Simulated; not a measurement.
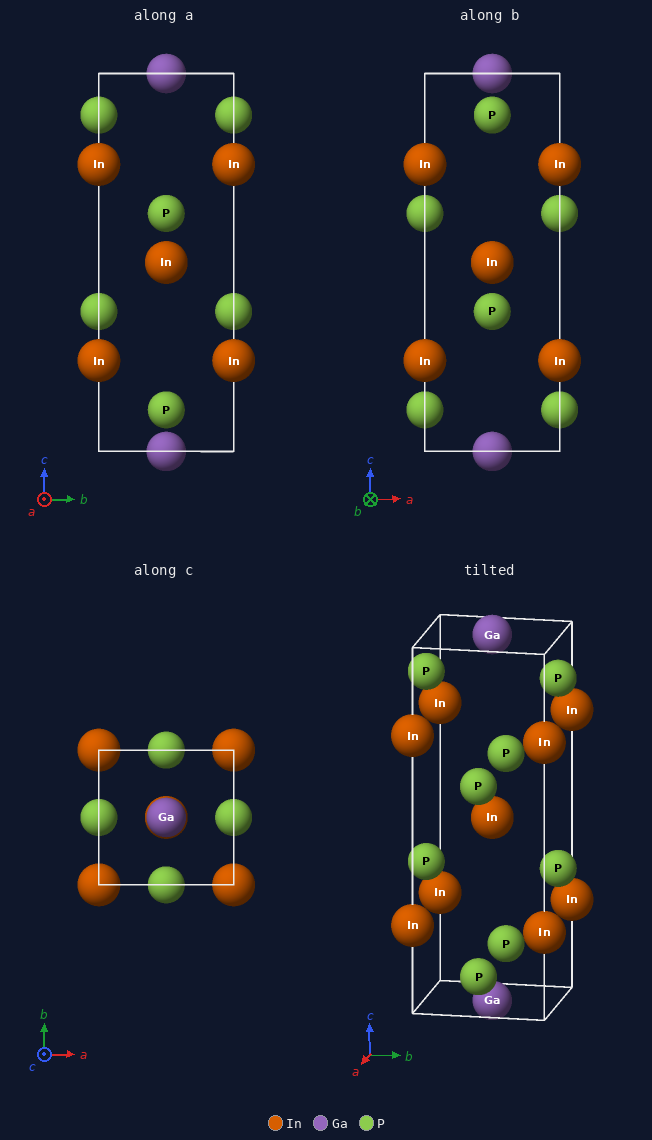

Spheres-only representation of a periodic structure, projected along the a axis, along the b axis, along the c axis and slightly off an axis. One unit cell is framed, with atoms on its boundary repeated.

Lattice parameters: a = 4.1445 Å, b = 4.1463 Å, c = 11.6283 Å, α = 90.009°, β = 90.000°, γ = 90.001°.

### Convert the drawing into a CIF in P1 with every atom of the cell, with free fractional coordinates to two decimals.

```cif
data_structure
_symmetry_space_group_name_H-M 'P 1'
_symmetry_Int_Tables_number 1
_cell_length_a 4.1445
_cell_length_b 4.1463
_cell_length_c 11.6283
_cell_angle_alpha 90.009
_cell_angle_beta 90.000
_cell_angle_gamma 90.001
_cell_volume 199.82
loop_
_atom_site_label
_atom_site_type_symbol
_atom_site_fract_x
_atom_site_fract_y
_atom_site_fract_z
_atom_site_occupancy
In1 In 0.00 0.00 0.24 1
In2 In 0.50 0.50 0.50 1
Ga1 Ga 0.50 0.50 0.00 1
P1 P 0.50 0.00 0.37 1
In3 In 0.00 0.00 0.76 1
P2 P 0.00 0.50 0.63 1
P3 P 0.50 0.00 0.89 1
P4 P 0.00 0.50 0.11 1
```

The structure was taken from a structure type filled with these elements by a generator (whether the compound takes this form wasn't checked). The structure drawn was relaxed with DFT PBE, scalar-relativistic, plane waves, PAW.

Time and hardware: the PBE cell relaxation behind this (8 atoms in its input) took 15 s on 4 threads of Arm Neoverse V2, with a peak memory of 0.56 GiB. Launch command: `dft run input.yaml --threads 4 --pin off --max-ram 8192MiB --backend cpu --events-out ev --progress --plain --runs-dir out`. The host was shared with other jobs. The program was a development build.
